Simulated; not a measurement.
# GaP: band-structure calculation

The run: band-structure calculation of GaP (2 atoms in the cell). Method and program: DFT, r2SCAN, plane waves, PAW, no spin polarisation.

The structure was built on a prototype by a generator. The geometry comes from this level: r2SCAN. Figures and captions count atoms from 1; the log counts them from 0 in places.

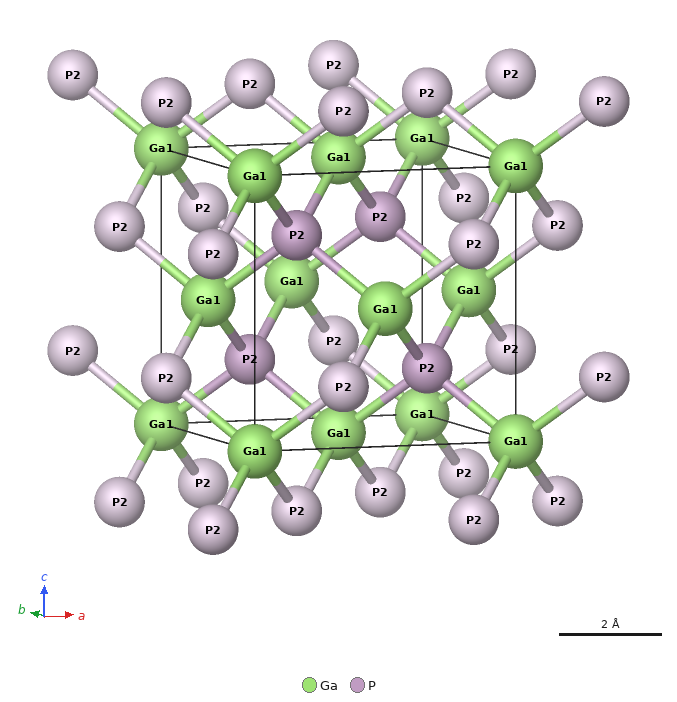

The structure as given in the input (ball-and-stick view of the cell 4 times as large as that of the calculation, set on its symmetry axes, seen slightly off an axis; neighbours outside the cell are drawn fainter; atoms are numbered from 1 in the order of the input).

The input
```yaml
crystal:
  lattice:
    - [0.0, 2.7253992947, 2.7253992947]
    - [2.7253992947, 0.0, 2.7253992947]
    - [2.7253992947, 2.7253992947, 0.0]
  atoms:
    - { symbol: Ga, position: [0.0, 0.0, 0.0] }
    - { symbol: P, position: [0.25, 0.25, 0.25] }
kpoints:
  mp_grid: { grid: [8, 8, 8] }
  band_path:
    path:
      - [0.0, 0.0, 0.0]
      - [-0.5, -0.5, 0.0]
      - [-0.375, -0.375, 0.25]
      - [-0.375, 0.0, 0.375]
      - [0.0, 0.0, 0.5]
      - [-0.5, -0.25, 0.25]
      - [0.0, 0.424479, 0.424479]
    npoints: 1
hamiltonian:
  xc: r2scan
scf:
  occupations: { method: fixed }
  n_extra_bands: 4
output:
  forces: true
  stress: true
  eigenvalues: true
  write_density: true
  write_potential: true
  elf: true
  volumetric_format: npy
```

Hardware: 4 threads of Intel Xeon (Sapphire Rapids), 64 GiB of memory available, shared host.

Run as:
```bash
dft run input.yaml --threads 4 --pin off --max-ram 7372MiB --backend cpu --events-out ev --progress --plain --runs-dir out
```

What the program printed
```
scf.n_extra_bands = 4 over 9 filled bands (N_el = 18.0): the run solves 13 bands
Engine: dft, x86_64-unknown-linux-gnu
Pseudopotentials: kind: paw
Pseudopotential: Ga, paw, valence charge 13, recommended cutoff 500 eV (meta_gga), Ga.paw
Pseudopotential: P, paw, valence charge 5, recommended cutoff 500 eV (meta_gga), P.paw
Functional definition: r2SCAN
  parameter k0 = 0.174
  parameter k1 = 0.065
  parameter a1 = 4.9479
  exchange = r2scan_x(k0 = k0, k1 = k1, a1 = a1)
  correlation = r2scan_c
Crystal: 2 atoms, lattice volume = 40.487 Å³
Basis set: ecut = 500 eV, 965 PW (Γ), exchange–correlation on 120×120×120 points (64 copies of the dense FFT grid, shifted against one another)
Bands: 13, of which v1, the nominal top of the filled ones, is band 9 counted from 1 (8 counted from 0)
Symmetry: 24 space group operations
Space group: F-43m (ITA 216), of the structure as read, at distance tolerance 3.4e-5 Å
k-points: 29 of 512 (time reversal used)
Non-local potential: Ga, projectors of the file, l = 0: 2, l = 1: 2, l = 2: 3, l = 3: 1
Non-local potential: P, projectors of the file, l = 0: 2, l = 1: 2, l = 2: 2
PAW form: soft (Blöchl's): semilocal exchange-correlation on the pseudo side does not see the compensation charge
PAW frozen core: Ga, regenerated for the run's functional (the file was generated under x = pbe(κ = 0.804, μ = 0.2195149727645171), c = pbe(β = 0.06672455060314922))
PAW frozen core: P, regenerated for the run's functional (the file was generated under x = pbe(κ = 0.804, μ = 0.2195149727645171), c = pbe(β = 0.06672455060314922))
PAW one-centre angular grid: Ga, 590 points (default); XC on 160 Gauss nodes
PAW one-centre angular grid: P, 302 points (default); XC on 160 Gauss nodes
Initial density: superposition of atomic densities (neutral atoms: chi_scale 0, normalization atom), corrected by the library's trained network
Initial wavefunctions: pseudopotential atomic-orbital guess
Functional: x = r2scan, c = r2scan; τ floored in thin density (d = 2e-4 eV/Å³)
SCF iter   1: F=—  HF=-4550.473703 eV  |F-HF|=—  |Δ(HF+E_count)|=         —  Δρ=8.75e-3  dr2=1.84e-2  dr2_τ=7.36e-3  ethr=1.77e-3  ⟨swp⟩=4.9  Hψ=2020  notcnv=0  defer=52
preconditioner: auto → none  [insulator: Δε(μ)=1.829 eV  Ē_g=16.401 eV  n_scr=14 (ndim 8)  ℏωp=24.8 eV  f_vac=0.013  ε∞_Penn≈3.3]
SCF iter   2: F=—  HF=-4550.484163 eV  |F-HF|=—  |Δ(HF+E_count)|=   1.05e-2  Δρ=2.32e-3  dr2=3.09e-3  dr2_τ=9.71e-5  ethr=1.02e-4  ⟨swp⟩=2.9  Hψ=979  notcnv=0  defer=53
SCF iter   3: F=—  HF=-4550.482633 eV  |F-HF|=—  |Δ(HF+E_count)|=   1.53e-3  Δρ=1.72e-3  dr2=5.14e-4  dr2_τ=7.42e-6  ethr=1.72e-5  ⟨swp⟩=2.4  Hψ=716  notcnv=0  defer=52
SCF iter   4: F=—  HF=-4550.482863 eV  |F-HF|=—  |Δ(HF+E_count)|=   2.30e-4  Δρ=2.43e-4  dr2=4.15e-5  dr2_τ=4.94e-7  ethr=2.85e-6  ⟨swp⟩=2.9  Hψ=689  notcnv=0  defer=52
SCF iter   5: F=—  HF=-4550.482855 eV  |F-HF|=—  |Δ(HF+E_count)|=   8.01e-6  Δρ=8.34e-5  dr2=2.46e-6  dr2_τ=2.90e-8  ethr=2.30e-7  ⟨swp⟩=2.0  Hψ=468  notcnv=0  defer=36
SCF iter   6: F=-4550.482854 eV  HF=-4550.482854 eV  |F-HF|=6.11e-8  |Δ(HF+E_count)|=   6.17e-7  Δρ=9.54e-6  dr2=3.65e-8  dr2_τ=3.41e-9  ethr=5.56e-10  ⟨swp⟩=11.9  Hψ=3539  notcnv=0
SCF 1 converged in 6 iterations: F = -4550.482854 eV  dr2 = 3.65e-8
  greatest PAW one-centre occupation: 0.993 electrons in one spin orbital (limit 2), on the Ga atom at site 0 (counted from 0), in its partial waves of l = 2
```

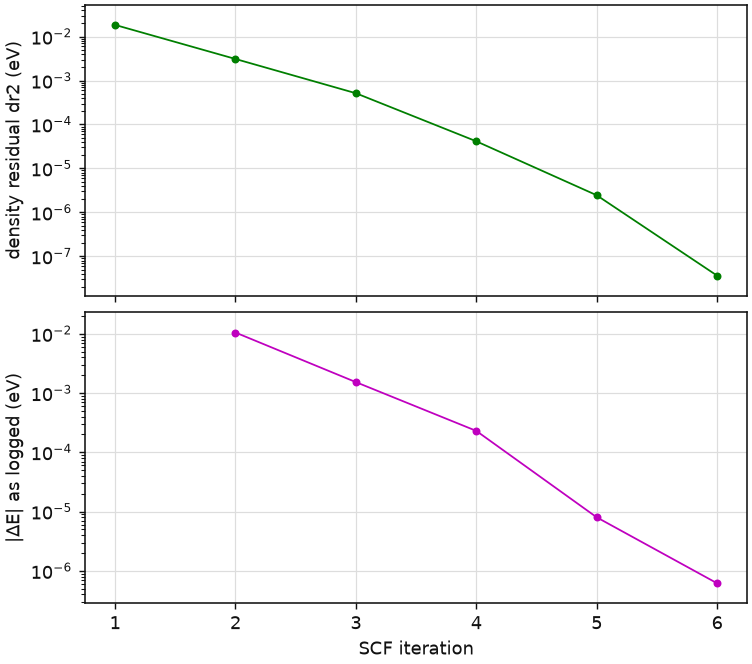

Convergence of the self-consistent field: density residual dr2 and size of the energy change against the SCF iteration. The residual falls at every step.

```
NSCF: frozen V_eff on 7 k-points
SCF converged after 6 iterations
Free energy (F): -4550.482854 eV
Harris-Foulkes:  -4550.482854 eV  (|F-HF|=6.11e-8)
Internal energy: -4550.482854 eV  (E = F + TS)
E sigma→0 (E₀):  -4550.482854 eV
Fermi energy:    6.897797 eV
--- Per-component energies (eV) ---
  E_band       = -67.651300
  E_kinetic    = 185.476660
  E_local      = -2202.801845  (includes V_loc(G=0)·N_el)
  E_nonlocal   = 460.450803
  E_hartree    = 1020.523000
  E_xc         = -120.987681
  E_vxc        = -124.831105  (∫ρ·V_xc dr)
  E_paw        = -2579.826799  (= ΣΔE_a)
  E_vpaw       = -433.013062  (= ΣTr[D̂ρ^β])
  E_aug_tail   = -0.000042  (compensation charges beyond the density's cutoff)
  E_vtau       = 6.015441  (kinetic-family band-sum trace: ∫τ·v_τ [+ j·A + Jᵃ·Aᵃ] dr)
  E_ewald      = -1312.573038
  E_core_change = -0.743912  (= ΣΔE_core)
  E_smearing   = -0.000000  (= −TS)
  E_closure    = 0.000000  (closes the sum)
  Σ components = -4550.482854   (vs F -4550.482854, Δ=0.00e0)
--- Forces (eV/Å), atoms counted from 1 ---
  atom   1  Ga     0.00000000    -0.00000000     0.00000000
  atom   2  P     -0.00000000     0.00000000     0.00000000
  max |Σ_I F_I| component: 1.67e-16 eV/Å
--- Stress (GPa, compression-positive) ---
        0.028555      -0.000000       0.000000
        0.000000       0.028555       0.000000
       -0.000000       0.000000       0.028555
  P = ⅓ Tr σ = 0.0286 GPa (0.286 kbar)
--- Band table (eV; the first three rows and the last of 29) ---
  k-point 0: bands = ["-8.0903", "-8.0903", "-8.0903", "-7.9779", "-7.9779", "-6.1268", "6.8978", "6.8978", "6.8978", "9.2616", "11.0707", "11.0707", "11.0707"]
  k-point 1: bands = ["-8.1067", "-8.0853", "-8.0853", "-7.9779", "-7.9779", "-5.9132", "5.2736", "6.6588", "6.6588", "9.7902", "11.4369", "11.4369", "11.7563"]
  k-point 2: bands = ["-8.1417", "-8.0744", "-8.0744", "-7.9766", "-7.9766", "-5.3109", "2.9310", "6.2060", "6.2060", "9.4422", "11.9667", "11.9667", "13.7865"]
  k-point 28: bands = ["-8.2030", "-8.0473", "-8.0254", "-7.9943", "-7.9685", "-2.9360", "0.1595", "3.1861", "3.3558", "11.9306", "12.1922", "13.4391", "13.4811"]
```

File bands.tsv
```
# k_distance	band_0	band_1	band_2	band_3	band_4	band_5	band_6	band_7	band_8	band_9	band_10	band_11	band_12
# fermi_ev = 6.897797
# lock_threshold_ev = 1e-6
# [0, 0, 0] at k_distance = 0.000000
# [-0.5, -0.5, 0] at k_distance = 1.152709
# [-0.375, -0.375, 0.25] at k_distance = 1.560253
# [-0.375, 0, 0.375] at k_distance = 2.266141
# [0, 0, 0.5] at k_distance = 2.972028
# [-0.5, -0.25, 0.25] at k_distance = 3.787116
# [0, 0.424479, 0.424479] at k_distance = 5.007994
# levels_relative_to = fermi_ev
# free_energy_ev = -4550.482854
# largest_residual_norms_ev = 3.486e-4 2.871e-4 1.260e-3 1.058e-3 1.241e-3 1.380e-3 1.358e-3 1.649e-3 2.058e-3 2.862e-3 2.431e-3 1.681e-3 1.248e-3
0.000000	-14.988097	-14.988097	-14.988097	-14.875689	-14.875689	-13.024561	0.000000	0.000000	0.000000	2.363812	4.172949	4.172949	4.172949
1.152709	-15.119784	-14.917843	-14.917843	-14.913381	-14.852528	-9.928672	-6.957586	-2.803337	-2.803337	1.908561	2.091479	11.311637	11.311637
1.560253	-15.103860	-14.937462	-14.927537	-14.895950	-14.862531	-9.965716	-6.738818	-4.079757	-2.355297	2.469527	5.180226	8.765734	8.816682
2.266141	-15.103860	-14.937462	-14.927537	-14.895950	-14.862531	-9.965716	-6.738818	-4.079757	-2.355297	2.469527	5.180226	8.765734	8.816682
2.972028	-15.081801	-14.960835	-14.960835	-14.868212	-14.868212	-10.863265	-6.848134	-1.171029	-1.171029	2.042199	5.036250	5.036250	8.829854
3.787116	-15.100810	-14.945082	-14.923174	-14.892085	-14.866266	-9.833748	-6.738253	-3.711741	-3.541977	5.032844	5.294394	6.541329	6.583276
5.007994	-15.114321	-14.921911	-14.921911	-14.910991	-14.853793	-10.298211	-6.472243	-2.702672	-2.702672	1.843644	2.421044	10.436303	10.436303
```

File rho_z.tsv
```
# z_ang	rho[e/angstrom^3]
# format = dft-planar-average/11
# lattice	0.000000000	2.725399295	2.725399295
# lattice	2.725399295	0.000000000	2.725399295
# lattice	2.725399295	2.725399295	0.000000000
# sites	2
# site	31	0.000000000	0.000000000	0.000000000
# site	15	1.362699647	1.362699647	1.362699647
0.000000	1.504875e0
0.128477	1.401055e0
0.256953	1.113991e0
0.385430	8.088084e-1
0.513906	5.886254e-1
0.642383	4.600518e-1
0.770859	3.874847e-1
0.899336	3.406148e-1
1.027812	3.055946e-1
1.156289	2.783515e-1
1.284766	2.574359e-1
1.413242	2.406385e-1
1.541719	2.247305e-1
1.670195	2.071567e-1
1.798672	1.873036e-1
1.927148	1.665490e-1
2.055625	1.471769e-1
2.184101	1.310267e-1
2.312578	1.191480e-1
2.441055	1.119509e-1
2.569531	1.097749e-1
2.698008	1.135683e-1
2.826484	1.250631e-1
2.954961	1.474640e-1
3.083437	1.878791e-1
3.211914	2.633479e-1
3.340390	4.068624e-1
3.468867	6.556298e-1
3.597344	1.002788e0
3.725820	1.342520e0
```

File v_z.tsv
```
# z_ang	v_es[eV]	v_tot[eV]
# format = dft-planar-average/11
# xc	r2scan
# density_cutoff_ev	2000
# datasets	Ga=:simpson_from_first_knot:soft:shift=0	P=:simpson_from_first_knot:soft:shift=0
# lattice	0.000000000	2.725399295	2.725399295
# lattice	2.725399295	0.000000000	2.725399295
# lattice	2.725399295	2.725399295	0.000000000
# sites	2
# site	31	0.000000000	0.000000000	0.000000000
# site	15	1.362699647	1.362699647	1.362699647
0.000000	1.410762e0	-1.045755e1
0.128477	4.115090e-1	-1.181287e1
0.256953	-7.297982e-1	-1.314487e1
0.385430	-1.857516e0	-1.434718e1
0.513906	-2.779225e0	-1.522211e1
0.642383	-3.330410e0	-1.566161e1
0.770859	-3.412516e0	-1.560632e1
0.899336	-3.010295e0	-1.493800e1
1.027812	-2.194391e0	-1.372187e1
1.156289	-1.082095e0	-1.216274e1
1.284766	2.462986e-1	-1.036461e1
1.413242	1.787086e0	-8.341558e0
1.541719	3.496880e0	-6.160886e0
1.670195	5.225790e0	-4.002344e0
1.798672	6.782130e0	-2.023464e0
1.927148	8.002434e0	-3.532040e-1
2.055625	8.825540e0	8.425786e-1
2.184101	9.302871e0	1.586653e0
2.312578	9.518360e0	2.022406e0
2.441055	9.501411e0	2.118061e0
2.569531	9.256967e0	1.894442e0
2.698008	8.754156e0	1.395933e0
2.826484	7.981390e0	5.223145e-1
2.954961	7.036700e0	-7.154083e-1
3.083437	6.061991e0	-2.184295e0
3.211914	5.153547e0	-3.755666e0
3.340390	4.339361e0	-5.287329e0
3.468867	3.603288e0	-6.694430e0
3.597344	2.915271e0	-7.962623e0
3.725820	2.220727e0	-9.169629e0
```

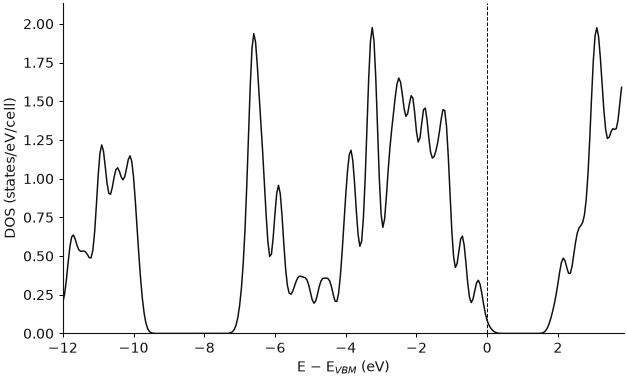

Density of states (the curve is built from the levels of the k mesh with Gaussians 0.3 eV wide, which also blur the band edges), with energies from the valence-band top. There is a gap of 1.89 eV on the k-point mesh. Small ripples come from the finite k-point mesh.

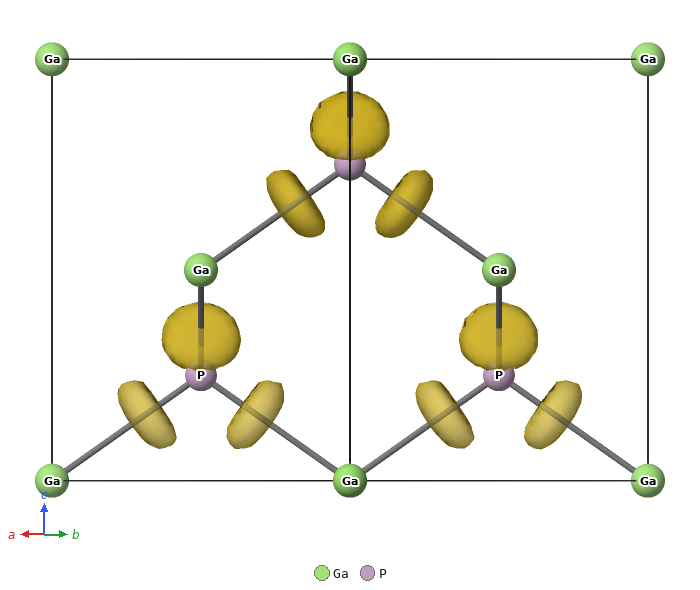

Isosurface of the electron localisation function at 0.85 (yellow), seen along [110]. Core shells and regions of very low density are left out. Sticks mark near contacts. The outline is the cell set on symmetry axes. Values along some short contacts: Ga–P (2.36 Å): the ELF is about 0.80 at the midpoint. The plotted fields are those of the smooth pseudo-waves, so they aren't physical inside the PAW spheres.

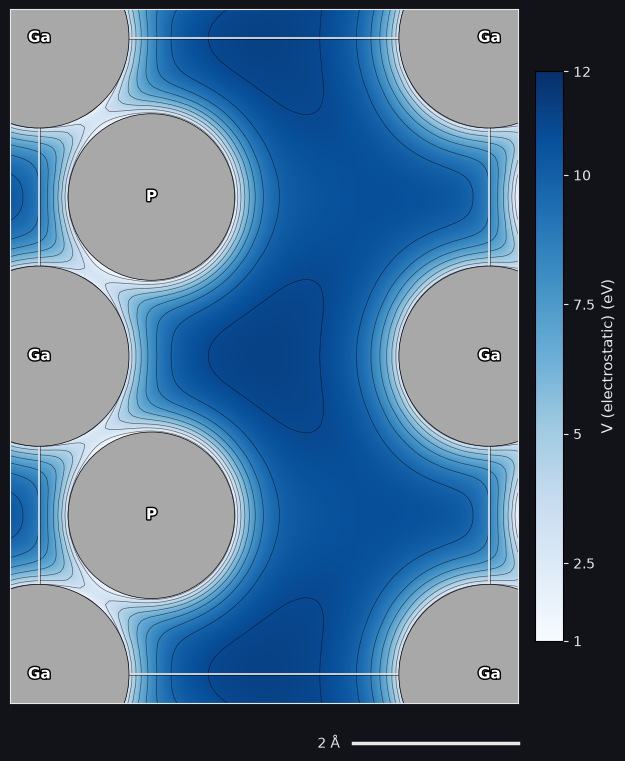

Electrostatic potential (local pseudopotential plus Hartree) felt by an electron on the (101) plane of the conventional cell. Grey discs, where drawn, cover atomic cores. The section cuts through Ga and P sites. Outside the cores the potential energy rises away from the atoms and is highest about 2.3 Å from the nearest atoms; outside the discs it spans about 10 eV, and its zero is arbitrary.

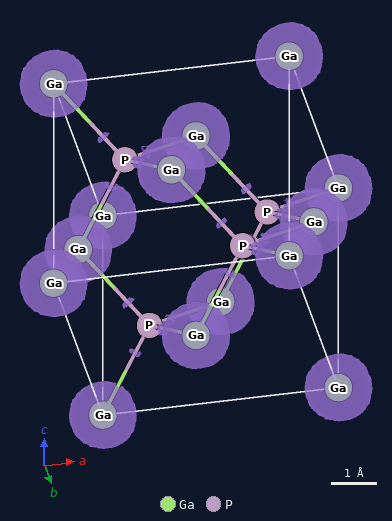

Isosurface of the valence pseudo-density at 0.8 e/Å³ (purple), seen at an oblique angle. Sticks mark near contacts. The outline is the cell set on symmetry axes. At this value the density breaks into separate islands; it holds about 50 % of the electrons treated as valence (semicore included). It is pinched off along the Ga–P (2.36 Å) contacts. On the grid the lowest density along these lines, outside the cores, is 0.54 e/Å³ (Ga–P, 2.36 Å).

Results in brief

- outcome: converged
- space group (tolerance 0.01 Å): F-43m (216)
- electrons treated: 18
- free energy: −4550.4829 eV
- Fermi energy: 6.898 eV
- gap on the k-point mesh: 1.89 eV
- pressure: 0.03 GPa
- largest force (length of the vector): under 0.001 eV/Å
- wall time: 1.5 s (CPU time 4.3 s)
- peak memory: 0.58 GiB
